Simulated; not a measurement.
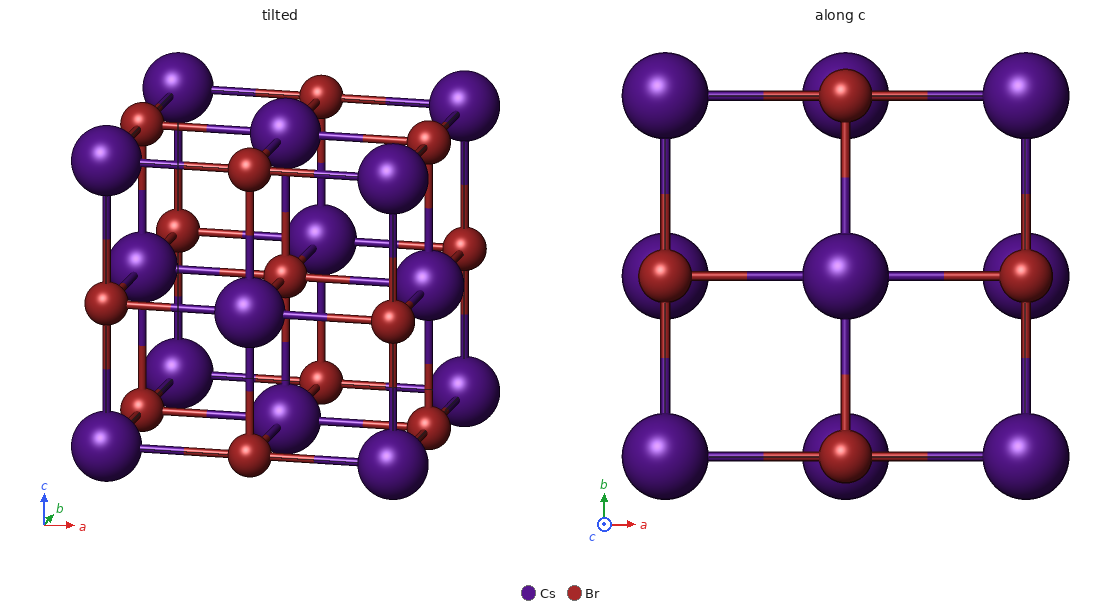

Shown here is a ball-and-stick view of the crystal, taken slightly off an axis and along the c axis. The edges of the conventional unit cell are marked. Cell: a = 7.08 Å, b = 7.08 Å, c = 7.08 Å, α = 90.00°, β = 90.00°, γ = 90.00°.

What is drawn is a generated cell, made by putting these elements into a known structure type (the compound may or may not exist in this form); it hasn't been relaxed. It went into a calculation with the program.

Explain the picture.

Answer. The solid is CsBr. The symmetry is that of Fm-3m (No. 225), on a face-centred cubic lattice. Prototype: rock salt (NaCl type). The cell has 8 atoms, namely 4 Cs, 4 Br. Around each Cs lie six Br in an octahedral arrangement at about 3.5 Å. Each Br atom is coordinated by six Cs in an octahedral arrangement at about 3.5 Å. The bonds build a three-dimensional framework.

Computed with an electronic-structure code, DFT, PAW plane waves, HSE06. Settings: an energy cutoff of 420 eV, k-points about 0.51 Å⁻¹ apart, Fermi-Dirac smearing of 0.1 eV, no spin polarisation.

Metal or not?

Answer. An insulator at this level, with a gap of 5.74 eV on the k-mesh.

How charged are the atoms, by the Bader scheme?

Answer. Cs +0.83 e; Br -0.83 e.

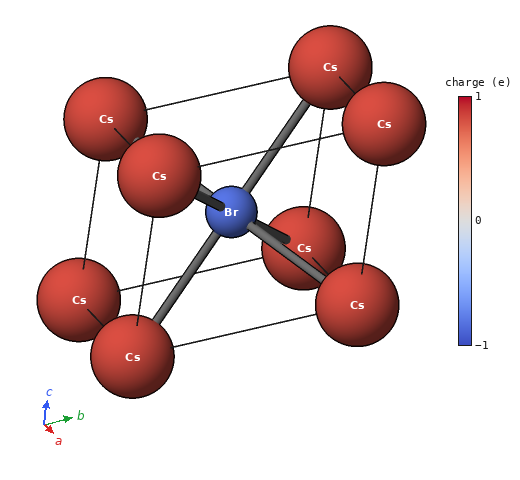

The atoms coloured by those charges. The run's cell of 2 atoms is drawn, so axes and origin can differ from the first picture.

Can this geometry be taken as optimised?

Answer. No. All forces vanish to within 0.01 eV/Å. The pressure is 1.7 GPa, so the cell would expand.

Run time: the run behind this (2 atoms in its input) needed 25 s (wall time) on 2 threads (processor not recorded). The program was a development build.
